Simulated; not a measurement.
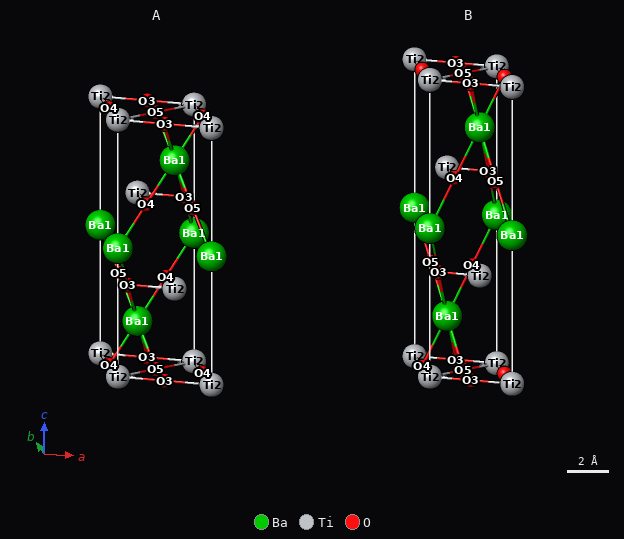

Two geometries of crystalline BaTiO3 (a generated structure, set up in R-3m) (coarse preliminary run), drawn at one scale. One is the start of a relaxation, the other its converged end. The picture is a ball-and-stick view of the conventional cell (3 times the calculation's cell), seen slightly off an axis. Lengths and directions refer to the drawn axes.

Computed with an electronic-structure code, DFT PBE, scalar-relativistic, plane waves, PAW. Set-up: plane-wave cutoff 420 eV; k-point mesh 6 × 6 × 6; occupations gaussian; smearing width 0.1 eV; collinear spin; cell and atoms relaxed; force threshold 0.04 eV/Å; at most 70 steps.

**Which one is relaxed?**

Structure B is the relaxed one. After 7 accepted moves (10 points after the start) the energy has fallen by 258 meV per atom. All forces vanish by symmetry, so only the cell relaxes. Pressure: −4.27 GPa at the start and 0.01 GPa at the end. The SCF was repeated 3 times at an unchanged geometry on a basis and grid sized afresh for the cell, which shifted the energy by 10.6 meV per atom at most. No atom moves by more than 0.005 Å relative to the cell. The drawn cell changes as follows: a = b 4.901 → 4.307 Å (−12.1 %), c 13.017 → 15.046 Å (+15.6 %); the volume changes by −10.7 %. Among the contacts that change: Ti2–O3 2.450 → 2.153 Å, Ba1–O3 2.590 → 2.799 Å, Ba1–Ti2 3.565 → 3.531 Å. Among the angles between lasting bonds that change: O3–Ba1–O4 123.5° → 134.8°. The space group stays R-3m (No. 166). The program noted that the starting moments weren't kept. The run may lie on a higher electronic state than the lowest, so the end point isn't shown to be the ground-state structure.

The PBE cell relaxation behind this (5 atoms in its input) needed 4.8 min (wall time) on one thread of Intel Xeon Platinum 8375C (Ice Lake), with a peak memory of 0.69 GiB. Command: `dft run input.yaml --threads 1 --pin off --max-ram 2560MiB --backend cpu --events-out ev --progress --plain --runs-dir out`. The host was shared, so the time is rough. The program was a development build.
